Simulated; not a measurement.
# Geometry relaxation of Rb

- system: Rb (Fm-3m, 1 atom in the cell)
- method: DFT, LDA, PAW with the program's default frozen-core files, scalar-relativistic, no spin polarisation

The structure was built on a prototype by a generator; it need not be a known phase. Its volume is 0.43 times that of the source entry. It belongs to a series of runs on one base structure; here: fcc relaxed under pressure, PAW files. Figures and captions count atoms from 1; the log counts them from 0 in places.

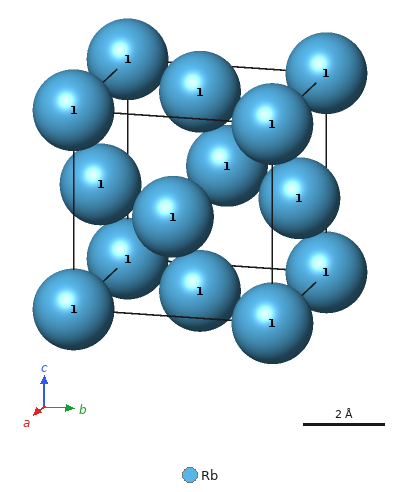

The starting structure (spheres-only view of the cell 4 times as large as that of the calculation, set on its symmetry axes, seen slightly off an axis; atoms are numbered from 1 in the order of the input). An atom can appear more than once, as a periodic image.

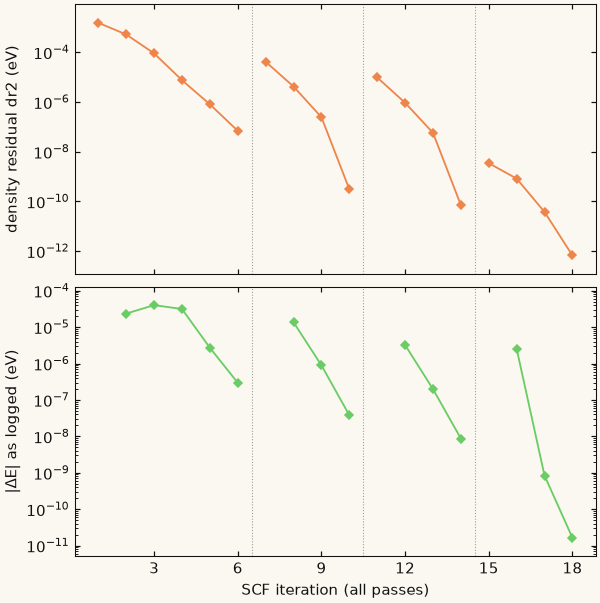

Convergence of the self-consistent field: density residual dr2 and size of the energy change against the SCF iteration. The dotted lines part the SCF passes of the relaxation: geometry steps, rejected trials and re-solves on a re-selected basis. The passes take 6, 4, 4 and 4 iterations.

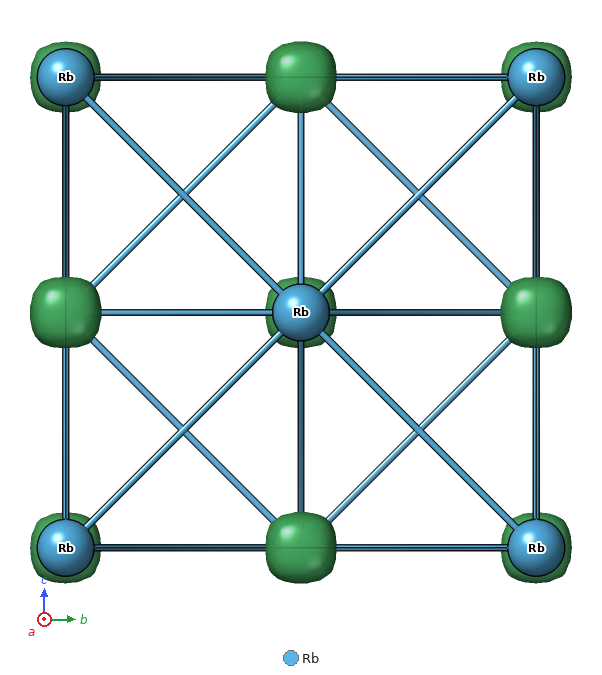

Isosurface of the ELF at 0.45 (green), seen along the a axis. Core shells and regions of very low density are left out. Sticks mark near contacts. The outline is the cell set on symmetry axes. Along the contacts the grid gives the following. Rb–Rb (3.62 Å): the ELF is about 0.05 at the midpoint (no shared electron pair). In a PAW calculation such maps are meaningful between the atoms, not at the nuclei.

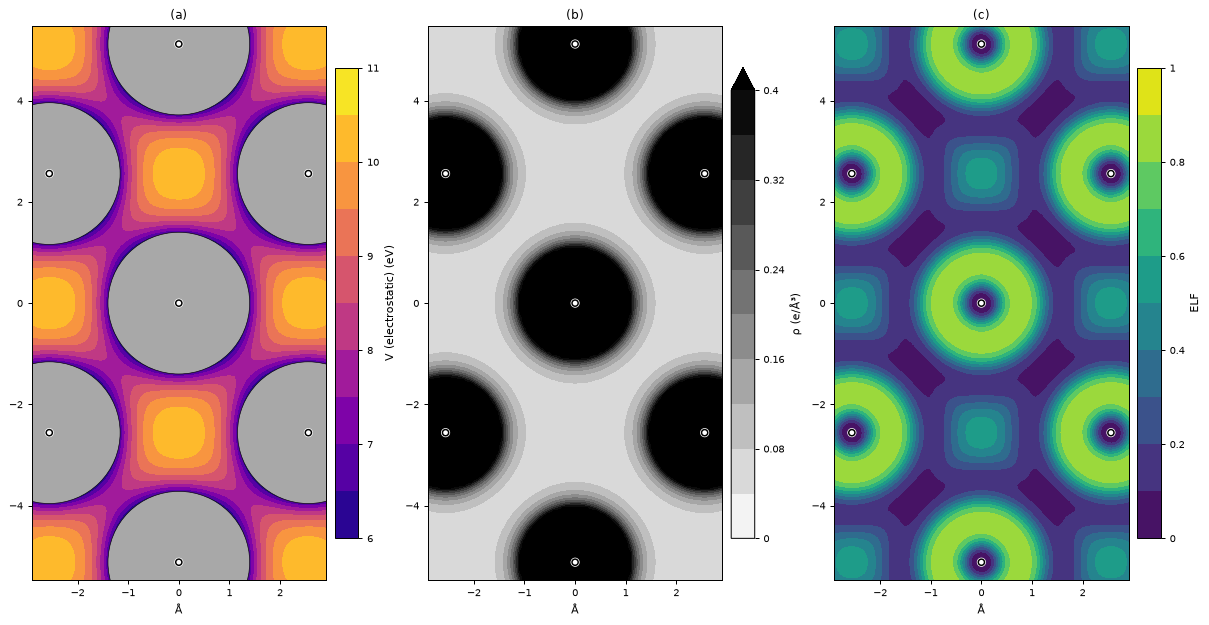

(a) electrostatic potential energy of an electron; (b) valence pseudo-density; (c) ELF on the (010) plane of the conventional cell. Circles mark the nuclei in the plane (Rb). Grey discs, where drawn, cover atomic cores. The section cuts through Rb sites. Rb–Rb (3.62 Å): ρ is about 0.06 e/Å³ halfway; the ELF is about 0.05 at the midpoint (no shared electron pair). Away from the nuclei the density in this plane falls to 0.05 e/Å³ at its lowest. 5. The strong features right at Rb lie inside the PAW spheres (semicore, d or f shells) and say nothing about bonding. Outside the cores the potential energy rises away from the atoms and is highest about 2.5 Å from the nearest atoms; outside the discs it spans about 4 eV, and its zero is arbitrary.

The input that produced these results follows, with the program's output.

## Input
```yaml
crystal:
  lattice:
    - [0.0, 2.546327817, 2.546327817]
    - [2.546327817, 0.0, 2.546327817]
    - [2.546327817, 2.546327817, 0.0]
  atoms:
    - { symbol: Rb, position: [0.0, 0.0, 0.0] }
kpoints:
  mp_grid: { grid: [13, 13, 13] }
scf:
  occupations: { method: fermi_dirac, width: 0.1 }
hamiltonian:
  xc: lda
  pseudopotentials: { kind: paw }
output:
  forces: true
  stress: true
  eigenvalues: true
  write_density: true
  write_potential: true
  elf: true
  volumetric_format: npy
relax:
  f_tol: 0.005
  max_steps: 40
  cell: { p_target: 11.0, stress_tol: 0.03 }
```

Launched with:
```bash
dft run input.yaml --threads 1 --pin off --max-ram 3584MiB --backend cpu --events-out ev --progress --plain --runs-dir out
```

## Log
```
Engine: dft, aarch64-unknown-linux-gnu
Pseudopotentials: kind: paw
Pseudopotential: Rb, paw, valence charge 9, recommended cutoff 420 eV (normal), Rb.paw
Functional definition: SPW92
  exchange = slater_x
  correlation = pw_c
Crystal: 1 atoms, lattice volume = 33.020 Å³
Basis set: ecut = 420 eV, 645 PW (Γ)
Bands: 9, of which v1, the nominal top of the filled ones, is band 5 counted from 1 (4 counted from 0)
Symmetry: 48 space group operations
Space group: Fm-3m (ITA 225), of the structure as read, at distance tolerance 3.2e-5 Å
k-points: 84 of 2197
Non-local potential: Rb, projectors of the file, l = 0: 3, l = 1: 2, l = 2: 2
PAW form: soft (Blöchl's): semilocal exchange-correlation on the pseudo side does not see the compensation charge
PAW frozen core: Rb, regenerated for the run's functional, and the local potential with it (the file was generated under x = pbe(κ = 0.804, μ = 0.2195149727645171), c = pbe(β = 0.06672455060314922))
PAW one-centre angular grid: Rb, 110 points (default); XC on 64 Gauss nodes
Initial density: superposition of atomic densities (neutral atoms: chi_scale 0, normalization atom), corrected by the library's trained network
Initial wavefunctions: pseudopotential atomic-orbital guess
Functional: x = slater, c = lda
SCF iter   1: F=—  HF=-3169.856327 eV  |F-HF|=—  |Δ(HF+E_count)|=         —  Δρ=3.67e-3  dr2=1.55e-3  ethr=1.77e-3  ⟨swp⟩=5.9  Hψ=6239  notcnv=0
preconditioner: auto → none  [metal: Δε(μ)=0.031 eV  Ē_g=15.456 eV  σ=0.100 eV  W_gap=0.08  n_scr=8 (ndim 8)  ℏωp=17.1 eV  f_vac=0.000  D(μ)=1.05/eV (n_scr^D=8)  sad-step TF]
SCF iter   2: F=—  HF=-3169.856304 eV  |F-HF|=—  |Δ(HF+E_count)|=   2.36e-5  Δρ=1.98e-3  dr2=5.25e-4  ethr=1.72e-5  ⟨swp⟩=2.5  Hψ=1697  notcnv=0
SCF iter   3: F=—  HF=-3169.856344 eV  |F-HF|=—  |Δ(HF+E_count)|=   4.03e-5  Δρ=5.48e-4  dr2=9.09e-5  ethr=5.83e-6  ⟨swp⟩=2.5  Hψ=1058  notcnv=0
SCF iter   4: F=—  HF=-3169.856313 eV  |F-HF|=—  |Δ(HF+E_count)|=   3.15e-5  Δρ=1.28e-4  dr2=7.56e-6  ethr=1.01e-6  ⟨swp⟩=2.0  Hψ=1126  notcnv=0
SCF iter   5: F=—  HF=-3169.856310 eV  |F-HF|=—  |Δ(HF+E_count)|=   2.71e-6  Δρ=4.28e-5  dr2=8.08e-7  ethr=8.39e-8  ⟨swp⟩=2.0  Hψ=1143  notcnv=0
SCF iter   6: F=-3169.856310 eV  HF=-3169.856310 eV  |F-HF|=5.13e-8  |Δ(HF+E_count)|=   2.96e-7  Δρ=1.22e-5  dr2=6.92e-8  ethr=1.11e-9  ⟨swp⟩=7.1  Hψ=4697  notcnv=0
SCF 1 converged in 6 iterations: F = -3169.856310 eV  dr2 = 6.92e-8
  greatest PAW one-centre occupation: 0.978 electrons in one spin orbital (limit 2), on the Rb atom at site 0 (counted from 0), in its partial waves of l = 0
relax step   1: F+E_penalty+E_count = -3169.85630960 eV  Δ(F+E_penalty+E_count) = +0.000e0 eV  max|allowed force component| = 0.000e0 eV/Å  Δτ_max = 0.0000 Å  P = +11.445 GPa  Ω = 33.020 Å³  (6 SCF iters, dr2 threshold 1.00e-7 eV, accepted)
Crystal: 1 atoms, lattice volume = 33.365 Å³
Initial density: handed on by an earlier stage of this run
Initial wavefunctions: those handed on with the density
iter 1 solved again at ethr=3.75e-7 eV; its pass at ethr=3.10e-3 eV (dr2=3.37e-5 eV) is discarded
SCF iter   1: F=—  HF=-3169.880683 eV  |F-HF|=—  |Δ(HF+E_count)|=         —  Δρ=2.58e-4  dr2=4.18e-5  ethr=3.75e-7  ⟨swp⟩=3.2  Hψ=6885  notcnv=0
preconditioner: auto → none  [metal: Δε(μ)=0.012 eV  Ē_g=15.475 eV  σ=0.100 eV  W_gap=0.03  n_scr=8 (ndim 8)  ℏωp=17.0 eV  f_vac=0.000  D(μ)=1.06/eV (n_scr^D=8)]
SCF iter   2: F=—  HF=-3169.880669 eV  |F-HF|=—  |Δ(HF+E_count)|=   1.36e-5  Δρ=9.21e-5  dr2=4.21e-6  ethr=3.75e-7  ⟨swp⟩=2.1  Hψ=1126  notcnv=0
SCF iter   3: F=—  HF=-3169.880668 eV  |F-HF|=—  |Δ(HF+E_count)|=   8.95e-7  Δρ=2.53e-5  dr2=2.45e-7  ethr=4.67e-8  ⟨swp⟩=1.0  Hψ=756  notcnv=0
SCF iter   4: F=-3169.880668 eV  HF=-3169.880668 eV  |F-HF|=3.50e-11  |Δ(HF+E_count)|=   3.81e-8  Δρ=1.76e-6  dr2=3.07e-10  ethr=1.11e-9  ⟨swp⟩=9.1  Hψ=4865  notcnv=0
SCF 2 converged in 4 iterations: F = -3169.880668 eV  dr2 = 3.07e-10
relax step   2: F+E_penalty+E_count = -3169.88066817 eV  Δ(F+E_penalty+E_count) = -2.436e-2 eV  max|allowed force component| = 0.000e0 eV/Å  Δτ_max = 0.0000 Å  P = +11.142 GPa  Ω = 33.365 Å³  energy of the carried Pulay correction = -7.616e-6 eV  (4 SCF iters, dr2 threshold 1.00e-7 eV, accepted)
Crystal: 1 atoms, lattice volume = 33.529 Å³
iter 1 solved again at ethr=8.72e-8 eV; its pass at ethr=3.10e-3 eV (dr2=7.85e-6 eV) is discarded
SCF iter   1: F=—  HF=-3169.891993 eV  |F-HF|=—  |Δ(HF+E_count)|=         —  Δρ=1.24e-4  dr2=9.74e-6  ethr=8.72e-8  ⟨swp⟩=3.2  Hψ=6875  notcnv=0
preconditioner: auto → none  [metal: Δε(μ)=0.008 eV  Ē_g=15.459 eV  σ=0.100 eV  W_gap=0.02  n_scr=8 (ndim 8)  ℏωp=17.0 eV  f_vac=0.000  D(μ)=1.06/eV (n_scr^D=8)]
SCF iter   2: F=—  HF=-3169.891989 eV  |F-HF|=—  |Δ(HF+E_count)|=   3.23e-6  Δρ=4.33e-5  dr2=9.34e-7  ethr=8.72e-8  ⟨swp⟩=2.2  Hψ=1147  notcnv=0
SCF iter   3: F=—  HF=-3169.891989 eV  |F-HF|=—  |Δ(HF+E_count)|=   1.99e-7  Δρ=1.24e-5  dr2=5.75e-8  ethr=1.04e-8  ⟨swp⟩=1.0  Hψ=756  notcnv=0
SCF iter   4: F=-3169.891989 eV  HF=-3169.891989 eV  |F-HF|=9.09e-12  |Δ(HF+E_count)|=   8.70e-9  Δρ=8.40e-7  dr2=7.09e-11  ethr=5.57e-10  ⟨swp⟩=7.9  Hψ=3876  notcnv=0
SCF 3 converged in 4 iterations: F = -3169.891989 eV  dr2 = 7.09e-11
relax step   3: F+E_penalty+E_count = -3169.89198919 eV  Δ(F+E_penalty+E_count) = -1.132e-2 eV  max|allowed force component| = 0.000e0 eV/Å  Δτ_max = 0.0000 Å  P = +11.002 GPa  Ω = 33.529 Å³  energy of the carried Pulay correction = -1.120e-5 eV  (4 SCF iters, dr2 threshold 5.02e-8 eV, accepted)
Initial wavefunctions: pseudopotential atomic-orbital guess (no wavefunctions were taken with the density)
iter 1 solved again at ethr=8.20e-7 eV; its pass at ethr=3.10e-3 eV (dr2=7.38e-5 eV) is discarded
SCF iter   1: F=—  HF=-3169.891998 eV  |F-HF|=—  |Δ(HF+E_count)|=         —  Δρ=9.21e-6  dr2=3.46e-9  ethr=8.20e-7  ⟨swp⟩=3.5  Hψ=8548  notcnv=0
eigensolver tolerance schedule: the retry pair's looser diagonalisation over-reported the residual by 21299.85 of it (diagonalisation noise at an unbounded share of the residual, at the tolerance the schedule requests for it); recorded, not acted on — ethr = c·dr2/N_el stays at c = 1.0e-1
preconditioner: auto → none  [metal: Δε(μ)=0.009 eV  Ē_g=15.457 eV  σ=0.100 eV  W_gap=0.02  n_scr=8 (ndim 8)  ℏωp=17.0 eV  f_vac=0.000  D(μ)=1.06/eV (n_scr^D=8)]
SCF iter   2: F=—  HF=-3169.892001 eV  |F-HF|=—  |Δ(HF+E_count)|=   2.53e-6  Δρ=4.61e-6  dr2=8.28e-10  ethr=3.85e-11  ⟨swp⟩=3.3  Hψ=1478  notcnv=0
SCF iter   3: F=—  HF=-3169.892001 eV  |F-HF|=—  |Δ(HF+E_count)|=  8.37e-10  Δρ=3.07e-7  dr2=3.75e-11  ethr=9.20e-12  ⟨swp⟩=2.9  Hψ=1147  notcnv=0
SCF iter   4: F=-3169.892001 eV  HF=-3169.892001 eV  |F-HF|=9.09e-13  |Δ(HF+E_count)|=  1.64e-11  Δρ=5.29e-8  dr2=6.66e-13  ethr=1.00e-12  ⟨swp⟩=4.8  Hψ=3836  notcnv=0
SCF 4 converged in 4 iterations: F = -3169.892001 eV  dr2 = 6.66e-13
relax step   4: F+E_penalty+E_count = -3169.89200088 eV  Δ(F+E_penalty+E_count) = -1.169e-5 eV  max|allowed force component| = 0.000e0 eV/Å  Δτ_max = 0.0000 Å  P = +11.002 GPa  Ω = 33.529 Å³  stress off target by 2.08e-3 GPa  SCF on the basis re-selected at this cell (its energy is not comparable with the rows above)  (4 SCF iters)
basis re-selected at this cell: Δ(F+E_penalty+E_count) = -1.169e-5 eV, ΔP = +0.000 GPa vs the last step (what re-selecting the basis moved, of the pressure what is left beyond the Pulay correction that the steps carried, after the strain that the cell walked since its last selection, with what the two solves' SCF thresholds leave and, on support functions, any second-order correction that the steps lacked; it is no measure of the basis error at this ecutwfc). This SCF's stress stands 2.08e-3 GPa from its target on what of the cell is left free (relax.cell.stress_tol is 3.00e-2 GPa) and its largest allowed force component is 0.00e0 eV/Å (relax.f_tol is 5.00e-3 eV/Å): within both
SCF converged after 4 iterations
Free energy (F): -3169.892001 eV
Harris-Foulkes:  -3169.892001 eV  (|F-HF|=9.09e-13)
Internal energy: -3169.857143 eV  (E = F + TS)
E sigma→0 (E₀):  -3169.874572 eV
Entropy (-TS):   -0.034858 eV (-34.858 meV/atom)
Fermi energy:    8.672982 eV
--- Per-component energies (eV) ---
  E_band       = -59.902385
  E_kinetic    = 194.928044
  E_local      = -479.508810  (includes V_loc(G=0)·N_el)
  E_nonlocal   = 178.877520
  E_hartree    = 111.584746
  E_xc         = -129.851950
  E_vxc        = -137.419920  (∫ρ·V_xc dr)
  E_paw        = -2523.795773  (= ΣΔE_a)
  E_vpaw       = -39.948694  (= ΣTr[D̂ρ^β])
  E_aug_tail   = -0.000002  (compensation charges beyond the density's cutoff)
  E_ewald      = -522.362176
  E_core_change = 0.271259  (= ΣΔE_core)
  E_smearing   = -0.034858  (= −TS)
  E_closure    = 0.000000  (closes the sum)
  Σ components = -3169.892001   (vs F -3169.892001, Δ=0.00e0)
--- Forces (eV/Å), atoms counted from 1 ---
  atom   1  Rb     0.00000000    -0.00000000     0.00000000
  max |Σ_I F_I| component: 1.15e-31 eV/Å
--- Stress (GPa, compression-positive) ---
       11.002076       0.000000      -0.000000
       -0.000000      11.002076      -0.000000
       -0.000000      -0.000000      11.002076
  P = ⅓ Tr σ = 11.0021 GPa (110.021 kbar)
--- Band table (eV; the first three rows and the last of 84) ---
  k-point 0: bands = ["-20.5689", "-3.7947", "-3.7947", "-3.7947", "5.6267", "12.7493", "12.7493", "12.7493", "15.7025"]
  k-point 1: bands = ["-20.5547", "-3.9189", "-3.8071", "-3.8071", "5.8321", "12.4559", "12.8366", "12.8366", "15.5005"]
  k-point 2: bands = ["-20.5148", "-4.2440", "-3.8409", "-3.8409", "6.3818", "11.8729", "13.0152", "13.0152", "15.1775"]
  k-point 83: bands = ["-20.2277", "-5.0266", "-4.8753", "-4.4340", "9.2167", "10.8457", "11.2040", "13.4673", "18.0263"]
--- Relaxed structure (3 steps of the walk, 3 accepted, 1 SCFs on fresh bases) ---
  F+E_penalty+E_count = -3169.89200088 eV   max|allowed force component| = 0.000e0 eV/Å   (the final SCF, on the basis selected at the relaxed cell)
  cell:  # Å, volume = 33.5293 Å³
    - [1.9107645123358466e-33, 2.559360011599932, 2.559360011599932]
    - [2.559360011599932, 6.623983642764268e-34, 2.559360011599932]
    - [2.559360011599932, 2.559360011599932, 1.070028126908074e-33]
  atoms:
    - { symbol: Rb, position: [0.0, 0.0, 0.0] }
```

## File rho_z.tsv
```
# z_ang	rho[e/angstrom^3]
# format = dft-planar-average/11
# lattice	0.000000000	2.559360012	2.559360012
# lattice	2.559360012	0.000000000	2.559360012
# lattice	2.559360012	2.559360012	0.000000000
# sites	1
# site	37	0.000000000	0.000000000	0.000000000
0.000000	5.105092e-1
0.144779	5.068430e-1
0.289559	4.919705e-1
0.434338	4.583520e-1
0.579117	4.029830e-1
0.723896	3.318847e-1
0.868676	2.573221e-1
1.013455	1.911413e-1
1.158234	1.399125e-1
1.303013	1.044261e-1
1.447793	8.206352e-2
1.592572	6.939172e-2
1.737351	6.373196e-2
1.882130	6.373196e-2
2.026910	6.939172e-2
2.171689	8.206352e-2
2.316468	1.044261e-1
2.461248	1.399125e-1
2.606027	1.911413e-1
2.750806	2.573221e-1
2.895585	3.318847e-1
3.040365	4.029830e-1
3.185144	4.583520e-1
3.329923	4.919705e-1
3.474702	5.068430e-1
```

## File v_z.tsv
```
# z_ang	v_es[eV]	v_tot[eV]
# format = dft-planar-average/11
# xc	lda
# density_cutoff_ev	1680
# datasets	Rb=:simpson_from_first_knot:soft:shift=-1844931
# lattice	0.000000000	2.559360012	2.559360012
# lattice	2.559360012	0.000000000	2.559360012
# lattice	2.559360012	2.559360012	0.000000000
# sites	1
# site	37	0.000000000	0.000000000	0.000000000
0.000000	-1.066635e1	-2.199071e1
0.144779	-9.988006e0	-2.124206e1
0.289559	-8.070205e0	-1.911168e1
0.434338	-5.252736e0	-1.594339e1
0.579117	-2.038544e0	-1.226255e1
0.723896	1.028309e0	-8.652592e0
0.868676	3.534989e0	-5.570167e0
1.013455	5.330120e0	-3.205614e0
1.158234	6.522988e0	-1.484262e0
1.303013	7.327907e0	-2.236129e-1
1.447793	7.888125e0	6.948369e-1
1.592572	8.236510e0	1.288682e0
1.737351	8.398526e0	1.575168e0
1.882130	8.398526e0	1.575168e0
2.026910	8.236510e0	1.288682e0
2.171689	7.888125e0	6.948369e-1
2.316468	7.327907e0	-2.236129e-1
2.461248	6.522988e0	-1.484262e0
2.606027	5.330120e0	-3.205614e0
2.750806	3.534989e0	-5.570167e0
2.895585	1.028309e0	-8.652592e0
3.040365	-2.038544e0	-1.226255e1
3.185144	-5.252736e0	-1.594339e1
3.329923	-8.070205e0	-1.911168e1
3.474702	-9.988006e0	-2.124206e1
```

## Trajectory as extended XYZ (Å, eV, eV/Å), 4 frames, from step=1 to step=4
```
1
Lattice="0.0000 2.5463 2.5463 2.5463 0.0000 2.5463 2.5463 2.5463 0.0000" Properties=species:S:1:pos:R:3:forces:R:3 step=1 energy=-3169.85631 pressure_GPa=11.45
Rb    0.0000    0.0000    0.0000    0.0000   0.0000   0.0000
1
Lattice="0.0000 2.5552 2.5552 2.5552 0.0000 2.5552 2.5552 2.5552 0.0000" Properties=species:S:1:pos:R:3:forces:R:3 step=2 energy=-3169.88067 pressure_GPa=11.14
Rb    0.0000    0.0000    0.0000    0.0000   0.0000   0.0000
1
Lattice="0.0000 2.5594 2.5594 2.5594 0.0000 2.5594 2.5594 2.5594 0.0000" Properties=species:S:1:pos:R:3:forces:R:3 step=3 energy=-3169.89199 pressure_GPa=11.00
Rb    0.0000    0.0000    0.0000    0.0000   0.0000   0.0000
1
Lattice="0.0000 2.5594 2.5594 2.5594 0.0000 2.5594 2.5594 2.5594 0.0000" Properties=species:S:1:pos:R:3:forces:R:3 step=4 energy=-3169.89200 pressure_GPa=11.00
Rb    0.0000    0.0000    0.0000    0.0000   0.0000   0.0000
```

## Summary

| quantity | value |
| --- | --- |
| outcome | converged |
| space group (tolerance 0.01 Å) | Fm-3m (225) |
| electrons treated | 9 |
| free energy | −3169.8920 eV |
| Fermi energy | 8.673 eV |
| pressure | 11.00 GPa |
| final volume | 33.53 Å³ |
| largest force (length of the vector) at the end | under 0.001 eV/Å |
| final cell | a = 3.619 Å, b = 3.619 Å, c = 3.619 Å, α = 60.00°, β = 60.00°, γ = 60.00° |
| hardware | 1 thread of Arm Neoverse V2, 112 GiB of memory available, shared host |
| wall time | 5.9 s |
| peak memory | 0.28 GiB |

## Notes

The cell was relaxed to the target pressure of the input; what is minimised is then the enthalpy E + pV.
